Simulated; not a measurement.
# Run report: BeMo3, single-point calculation

BeMo3 (8 atoms in the cell), computed with DFT PBE, scalar-relativistic, plane waves, PAW, no spin polarisation.

The structure was made by swapping elements on the sites of another compound; it need not be a known phase. It belongs to a series of runs on one base structure; here: the structure that the rattled Li3N type (P6/mmm, No. 191) fell into. Figures and captions count atoms from 1; the log counts them from 0 in places.

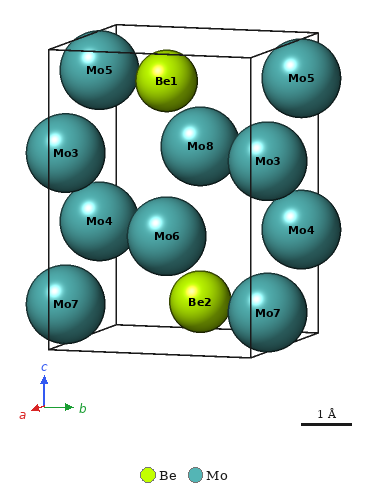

**Figure 1.** The structure as given in the input (spheres-only view of the cell of the calculation, seen slightly off an axis; atoms are numbered from 1 in the order of the input).

**Input**
```yaml
crystal:
  lattice:
    - [4.3628622139, 0.0, 0.0]
    - [0.0, 4.3220751759, 0.0]
    - [0.0, 0.0, 6.1431864753]
  atoms:
    - { symbol: Be, position: [0.75, 0.5, 0.8886356003] }
    - { symbol: Be, position: [0.25, 0.5, 0.1113643997] }
    - { symbol: Mo, position: [0.75, 0.0, 0.6346743631] }
    - { symbol: Mo, position: [0.25, 0.0, 0.3653256369] }
    - { symbol: Mo, position: [0.25, 0.0, 0.8694843561] }
    - { symbol: Mo, position: [0.75, 0.5, 0.3710375607] }
    - { symbol: Mo, position: [0.75, 0.0, 0.1305156439] }
    - { symbol: Mo, position: [0.25, 0.5, 0.6289624393] }
basis:
  ecutwfc: 420
kpoints:
  mp_grid: { grid: [4, 4, 4] }
hamiltonian:
  xc: pbe
scf:
  occupations: { method: gaussian, width: 0.1 }
  lower_state_search: "off"
output:
  forces: true
  stress: true
  eigenvalues: true
```

Machine: 1 thread of Intel Xeon (Granite Rapids), 192 GiB of memory available, shared host.

Command:
```bash
dft run input.yaml --threads 1 --pin off --max-ram 2560MiB --backend cpu --events-out ev --progress --plain --runs-dir out
```

**The program's output**
```
Engine: dft, x86_64-unknown-linux-gnu
Pseudopotentials: kind: paw
Pseudopotential: Be, paw, valence charge 2, recommended cutoff 420 eV (normal), Be.paw
Pseudopotential: Mo, paw, valence charge 14, recommended cutoff 420 eV (normal), Mo.paw
Functional definition: PBE
  parameter kappa = 0.804
  parameter beta = 0.06672455060314922
  exchange = pbe_x(kappa = kappa, mu = beta*pi^2/3)
  correlation = pbe_c(beta = beta)
Crystal: 8 atoms, lattice volume = 115.840 Å³
Basis set: ecut = 420 eV, 2265 PW (Γ), exchange–correlation on 60×60×90 points (8 copies of the dense FFT grid, shifted against one another)
Bands: 53, of which v1, the nominal top of the filled ones, is band 44 counted from 1 (43 counted from 0)
Symmetry: 8 space group operations
Space group: Pmma (ITA 51), of the structure as read, at distance tolerance 4.9e-5 Å
k-points: 27 of 64
Non-local potential: Be, projectors of the file, l = 0: 2, l = 1: 2, l = 2: 1
Non-local potential: Mo, projectors of the file, l = 0: 3, l = 1: 2, l = 2: 2, l = 3: 1
PAW form: soft (Blöchl's): semilocal exchange-correlation on the pseudo side does not see the compensation charge
PAW one-centre angular grid: Be, 110 points (default); XC on 64 Gauss nodes
PAW one-centre angular grid: Mo, 590 points (default); XC on 64 Gauss nodes
Initial density: superposition of atomic densities (neutral atoms: chi_scale 0, normalization atom), corrected by the library's trained network
Initial wavefunctions: pseudopotential atomic-orbital guess
Functional: x = pbe(κ = 0.804, μ = 0.2195149727645171), c = pbe(β = 0.06672455060314922)
SCF iter   1: F=—  HF=-29920.362188 eV  |F-HF|=—  |Δ(HF+E_count)|=         —  Δρ=6.20e-3  dr2=6.58e-2  ethr=1.77e-3  ⟨swp⟩=5.7  Hψ=4982  notcnv=0
preconditioner: auto → Kerker (q_TF=auto, 2.606 Å⁻¹)  [metal: Δε(μ)=0.018 eV  Ē_g=4.253 eV  σ=0.100 eV  W_gap=0.10  n_scr=36 (ndim 8)  ℏωp=21.8 eV  f_vac=0.000  D(μ)=6.57/eV (n_scr^D=58)]
SCF iter   2: F=—  HF=-29920.356156 eV  |F-HF|=—  |Δ(HF+E_count)|=   6.03e-3  Δρ=3.29e-3  dr2=1.75e-2  ethr=7.48e-5  ⟨swp⟩=1.0  Hψ=1647  notcnv=0  defer=1
SCF iter   3: F=—  HF=-29920.353891 eV  |F-HF|=—  |Δ(HF+E_count)|=   2.26e-3  Δρ=4.51e-4  dr2=1.72e-4  ethr=1.99e-5  ⟨swp⟩=2.0  Hψ=1817  notcnv=0  defer=1
SCF iter   4: F=—  HF=-29920.353878 eV  |F-HF|=—  |Δ(HF+E_count)|=   1.32e-5  Δρ=1.20e-4  dr2=2.35e-5  ethr=1.96e-7  ⟨swp⟩=2.2  Hψ=2047  notcnv=0  defer=1
SCF iter   5: F=—  HF=-29920.353786 eV  |F-HF|=—  |Δ(HF+E_count)|=   9.25e-5  Δρ=2.45e-5  dr2=6.17e-7  ethr=2.67e-8  ⟨swp⟩=2.0  Hψ=1879  notcnv=0  defer=1
SCF iter   6: F=-29920.353786 eV  HF=-29920.353786 eV  |F-HF|=5.93e-9  |Δ(HF+E_count)|=   7.05e-8  Δρ=4.56e-6  dr2=2.00e-8  ethr=1.14e-10  ⟨swp⟩=8.9  Hψ=5551  notcnv=0
SCF 1 converged in 6 iterations: F = -29920.353786 eV  dr2 = 2.00e-8
  greatest PAW one-centre occupation: 0.998 electrons in one spin orbital (limit 2), on the Mo atom at site 6 (counted from 0), in its partial waves of l = 0
SCF converged after 6 iterations
Free energy (F): -29920.353786 eV
Harris-Foulkes:  -29920.353786 eV  (|F-HF|=5.93e-9)
Internal energy: -29920.319710 eV  (E = F + TS)
E sigma→0 (E₀):  -29920.336748 eV
Entropy (-TS):   -0.034076 eV (-4.259 meV/atom)
Fermi energy:    17.733748 eV
--- Per-component energies (eV) ---
  E_band       = -526.202075
  E_kinetic    = 2685.453623
  E_local      = -6274.052784  (includes V_loc(G=0)·N_el)
  E_nonlocal   = 867.561751
  E_hartree    = 2238.153473
  E_xc         = -1138.837771
  E_vxc        = -1413.577730  (∫ρ·V_xc dr)
  E_paw        = -19327.549405  (= ΣΔE_a)
  E_vpaw       = -867.897919  (= ΣTr[D̂ρ^β])
  E_aug_tail   = 0.000268  (compensation charges beyond the density's cutoff)
  E_ewald      = -8971.048864
  E_smearing   = -0.034076  (= −TS)
  E_closure    = -0.000000  (closes the sum)
  Σ components = -29920.353786   (vs F -29920.353786, Δ=0.00e0)
--- Forces (eV/Å), atoms counted from 1 ---
  atom   1  Be    -0.00000000     0.00000000     0.00195521
  atom   2  Be     0.00000000     0.00000000    -0.00195521
  atom   3  Mo     0.00000000     0.00000000     0.08749174
  atom   4  Mo    -0.00000000     0.00000000    -0.08749174
  atom   5  Mo    -0.00000000     0.00000000     0.03344034
  atom   6  Mo    -0.00000000     0.00000000     0.13667995
  atom   7  Mo     0.00000000     0.00000000    -0.03344034
  atom   8  Mo     0.00000000     0.00000000    -0.13667995
  max |Σ_I F_I| component: 0.00e0 eV/Å
--- Stress (GPa, compression-positive) ---
        0.406132      -0.000000       0.000000
       -0.000000       0.039920      -0.000000
        0.000000      -0.000000      -0.379236
  P = ⅓ Tr σ = 0.0223 GPa (0.223 kbar)
--- Band table (eV; the first three rows and the last of 27) ---
  k-point 0: bands = ["-43.1796", "-42.9917", "-42.9186", "-42.8802", "-42.8209", "-42.6866", "-17.9190", "-17.7449", "-17.4130", "-17.3844", "-17.3072", "-17.2517", "-17.2262", "-17.1833", "-17.0378", "-17.0356", "-16.9474", "-16.9306", "-16.9115", "-16.5343", "-16.4936", "-16.4814", "-16.4719", "-16.4005", "10.2883", "12.5610", "12.9038", "13.1629", "13.2629", "14.1549", "14.5761", "14.6175", "15.2004", "15.3446", "15.5944", "15.6573", "15.6858", "15.9336", "15.9454", "15.9657", "17.0000", "17.0651", "17.1086", "18.1185", "18.2034", "18.7781", "18.8287", "19.8326", "19.8342", "20.2623", "20.3807", "20.4995", "20.8186"]
  k-point 1: bands = ["-43.1620", "-43.0387", "-42.8948", "-42.8769", "-42.8120", "-42.6932", "-17.8652", "-17.7264", "-17.4902", "-17.4445", "-17.4115", "-17.2938", "-17.1197", "-17.0926", "-17.0548", "-17.0062", "-16.9637", "-16.8955", "-16.8123", "-16.5622", "-16.5358", "-16.4970", "-16.4556", "-16.4516", "10.5881", "12.5853", "12.9411", "13.1449", "13.3586", "13.7194", "14.5124", "14.6169", "15.2107", "15.3896", "15.4931", "15.5002", "15.5123", "15.8478", "15.9280", "15.9543", "17.2427", "17.2596", "17.7758", "17.8683", "17.9777", "18.0958", "19.5656", "19.6254", "19.6804", "19.9393", "20.1566", "20.5601", "20.7230"]
  k-point 2: bands = ["-43.1257", "-43.0931", "-42.8871", "-42.8708", "-42.7996", "-42.7013", "-17.7278", "-17.7038", "-17.6959", "-17.4794", "-17.4341", "-17.2899", "-17.1056", "-17.0572", "-17.0116", "-16.9923", "-16.9831", "-16.8283", "-16.6767", "-16.6317", "-16.5902", "-16.5235", "-16.5041", "-16.4477", "11.2160", "11.7342", "13.3554", "13.4169", "13.4794", "13.7159", "14.4409", "14.6224", "14.6602", "15.0046", "15.0676", "15.4441", "15.5063", "15.9177", "16.2320", "16.3720", "17.0165", "17.1338", "17.6393", "18.1051", "18.1603", "18.7985", "19.0010", "19.2583", "19.5445", "19.6300", "20.4066", "20.4127", "20.6996"]
  k-point 26: bands = ["-42.9726", "-42.9726", "-42.9579", "-42.9579", "-42.8113", "-42.8113", "-17.7543", "-17.7543", "-17.5736", "-17.5736", "-17.5508", "-17.5508", "-17.1280", "-17.1280", "-16.8768", "-16.8768", "-16.7771", "-16.7771", "-16.6679", "-16.6679", "-16.5090", "-16.5090", "-16.4929", "-16.4929", "12.5714", "12.5714", "13.4415", "13.4415", "13.8077", "13.8077", "14.6802", "14.6802", "15.2888", "15.2888", "15.4023", "15.4023", "16.2098", "16.2098", "16.2766", "16.2766", "16.5754", "16.5754", "17.2312", "17.2312", "18.0481", "18.0481", "18.7250", "18.7250", "19.4233", "19.4233", "19.4236", "19.4236", "20.5241"]
```

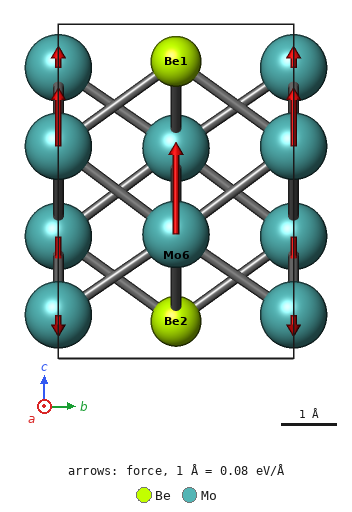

**Figure 2.** Forces on the atoms as red arrows (ball-and-stick view of the cell of the calculation, along the a axis; atoms are numbered from 1 in the order of the input); the smallest are left out. The largest act on Mo6, Mo8 (0.14 eV/Å); Mo3, Mo4 (0.09 eV/Å). The geometry is not a stationary point of this energy.

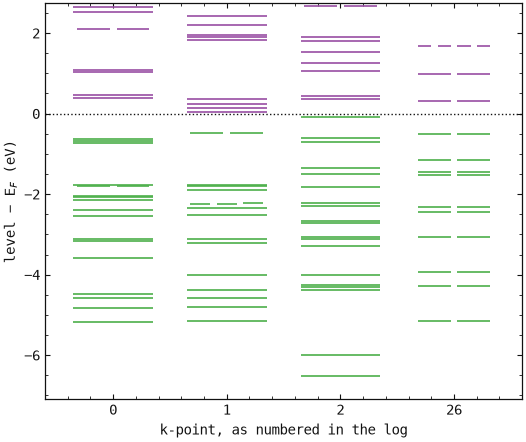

**Figure 3.** Kohn–Sham levels near the Fermi level (dotted) at the few k-points that the log prints; levels within 0.02 eV of each other stand side by side. The system is metallic on the full mesh.

**Summary**

- outcome: converged
- space group (tolerance 0.01 Å): Pmma (51)
- electrons treated: 88
- free energy: −29920.3538 eV
- Fermi energy: 17.734 eV
- gap on the k-point mesh: none (metallic)
- pressure: 0.02 GPa
- largest force (length of the vector): 0.137 eV/Å
- wall time: 3.8 s
- peak memory: 0.47 GiB
